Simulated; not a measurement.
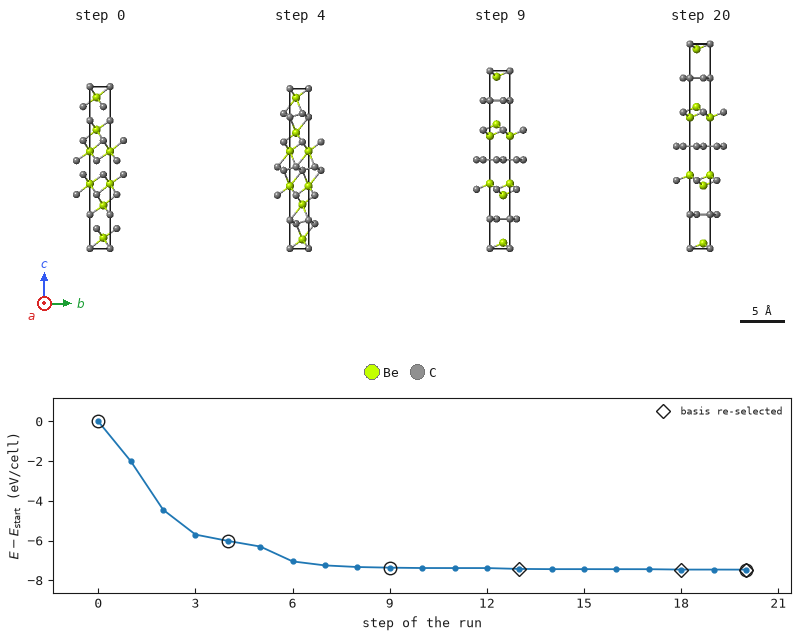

Frames of a relaxation of a crystal of Be2C3 (built on the tetradymite_166 type) (coarse preliminary run), marked on the history of the run. A ball-and-stick model of the conventional cell (3 times the calculation's cell), seen along the a axis. Lengths and directions refer to the drawn axes.

Case: tetradymite type (R-3m, No. 166).

Computed with DFT PBE, scalar-relativistic, plane waves, PAW. (plane-wave cutoff 420 eV; k-point mesh 6 × 6 × 6; occupations gaussian; smearing width 0.1 eV; no spin polarisation; cell and atoms relaxed; force threshold 0.04 eV/Å; at most 70 steps)

Question: Describe the path.

Answer: The largest moves relative to the cell, 1.01 Å, are those of C atoms. By element the largest moves are C 1.01 Å, Be 0.96 Å. The drawn cell changes as follows: a = b 2.675 → 2.680 Å (+0.2 %), c 18.599 → 23.486 Å (+26.3 %); the volume changes by +26.8 %. Some distances before and after: Be–C 1.875 → 3.656 Å, C–C 2.219 → 1.547 Å, Be–C 1.980 → 1.661 Å. New near contacts form: C–C (2.22 → 1.55 Å). Near contacts open: Be–C (1.87 → 3.66 Å). Bond angles that change, for instance: Be–C–Be 85.0° → 107.6°, Be–C–Be 95.0° → 72.4°, C–Be–C 85.0° → 107.6°. The space group stays R-3m (No. 166). The energy falls by 7.459 eV per cell of the calculation in 17 accepted moves (20 points after the start). Largest force component: 3.8 eV/Å at the start, 0.025 eV/Å at the end. Pressure: −10.66 GPa at the start and 0.11 GPa at the end. At 3 points the geometry stayed and the basis and grid were re-selected for the new cell (energy shift of 43.5 meV per cell of the calculation at most each time). Cost: 36 s on 1 thread of Arm Neoverse V1, on a shared host, peak memory 0.31 GiB. Energy changes below include the shifts from bases selected anew. From step 0 to 4: C atoms move most (0.59 Å), volume −15.1 %, energy −6.013 eV per cell of the calculation. From step 4 to 9: Be atoms move most (0.50 Å), volume +27.3 %, energy −1.347 eV per cell of the calculation. From step 9 to 20: Be atoms move most (0.17 Å), volume +17.3 %, energy −98.4 meV per cell of the calculation.

```
step  E − E(0), meV/atom  largest force component, eV/Å  pressure, GPa  volume, Å³/atom                      note
   0                0.00                         3.7716         -10.66            7.683                          
   1             -399.47                         6.0811         -10.83            7.142                          
   2             -888.85                         5.5471         -10.00            6.779                          
   3            -1139.08                         1.6371          -2.42            6.603                          
   4            -1202.70                         1.2527          15.39            6.520                          
   5            -1259.40                         1.3716          -5.57            7.289                          
   6            -1409.08                         1.5203          -6.05            7.766                          
   7            -1449.37                         0.9337          -0.15            8.121                          
   8            -1465.65                         0.4062           5.84            8.032                          
   9            -1472.19                         0.2183           0.78            8.302                          
  10            -1475.77                         0.1230           0.01            8.583                          
  11            -1476.04                         0.0516           0.21            8.757                          
  12            -1476.15                         0.0047          -0.02            8.739                          
  13            -1484.85                         0.0055           1.09            8.739  same geometry, new basis
  14            -1487.00                         0.1386           0.73            9.029                          
  15            -1486.98                         0.2895           0.83            9.446                          
  16            -1487.34                         0.0490          -0.84            9.602                          
  17            -1487.61                         0.0038           0.04            9.568                          
  18            -1491.44                         0.0052           0.19            9.568  same geometry, new basis
  19            -1491.45                         0.0249           0.10            9.741                          
  20            -1491.86                         0.0247           0.11            9.741  same geometry, new basis
```
